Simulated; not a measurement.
System: Na, space group Pm-3m (No. 221).

Structure:
```yaml
crystal:
  lattice:
    - [3.38835, 0.00000, 0.00000]
    - [0.00000, 3.38835, 0.00000]
    - [0.00000, 0.00000, 3.38835]
  atoms:
    - { symbol: Na, position: [0.00000, 0.00000, 0.00000] }
```

One of the inputs:
```
crystal:
  lattice:
    - [3.342552286, 0.0, 0.0]
    - [0.0, 3.342552286, 0.0]
    - [0.0, 0.0, 3.342552286]
  atoms:
    - { symbol: Na, position: [0.0, 0.0, 0.0] }
hamiltonian:
  xc: pbesol
  pseudopotentials:
    kind: paw
    paw:
      Na: "pseudopotentials/Na.paw"
basis:
  ecutwfc: 420
  fft_grid_basis: typed
kpoints:
  mp_grid: { grid: [11, 11, 11], shift: [0, 0, 0] }
magnetization:
  spin_polarized: false
scf:
  occupations: { method: fermi_dirac, width: 0.1 }
  lower_state_search: "off"
output:
  stress: true
```

Calculation: plane-wave DFT, scalar-relativistic PAW made under PBE with cores redone for the functional, no dispersion; the given relaxed cell is scaled uniformly, energy at zero smearing counts from the unscaled cell, pressure at the given Fermi-Dirac smearing is positive in compression. Level: PBEsol, no spin polarisation.

wave cutoff 420 eV; smearing width 0.1 eV; k mesh 11×11×11.

V(given) is 38.90 Å³/atom.

Predict the energy change per atom and pressure against V/V(given). The V/V(given) takes the values 0.88, 0.92, 0.96, 1.00, 1.04, 1.08, 1.12.

A third-order Birch–Murnaghan fit gives V0 = 38.85 Å³/atom, B0 = 6.37 GPa and B′ = 3.7. The energy change per atom is 13.28 meV at V/V(given) 0.88 and 9.50 meV at 1.12; the lowest computed point is at V/V(given) 1.00 (0.00 meV), and no other minimum shows. The pressure falls from 1.03 GPa at V/V(given) 0.88 to −0.57 GPa at 1.12, and changes sign near 1.00.

```json
{"V/V(given)": "0.88", "energy change per atom (meV)": "13.28", "pressure (GPa)": "1.03"}
{"V/V(given)": "0.92", "energy change per atom (meV)": "5.45", "pressure (GPa)": "0.62"}
{"V/V(given)": "0.96", "energy change per atom (meV)": "1.24", "pressure (GPa)": "0.29"}
{"V/V(given)": "1.00", "energy change per atom (meV)": "0.00", "pressure (GPa)": "0.01"}
{"V/V(given)": "1.04", "energy change per atom (meV)": "1.23", "pressure (GPa)": "-0.22"}
{"V/V(given)": "1.08", "energy change per atom (meV)": "4.51", "pressure (GPa)": "-0.41"}
{"V/V(given)": "1.12", "energy change per atom (meV)": "9.50", "pressure (GPa)": "-0.57"}
```

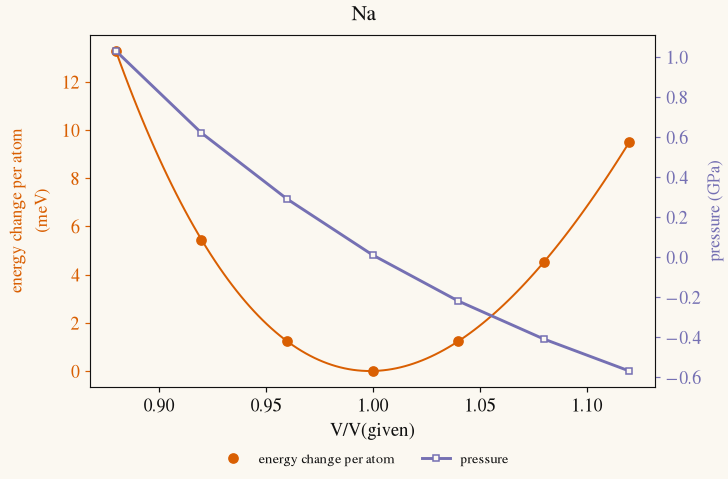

Cost: 7 timed runs behind this (PBEsol equation of state) needed 0.57 to 0.63 s of wall time each (median 0.6 s), on 2 threads of Arm Neoverse V1. The hosts were shared, and the program was a development build.
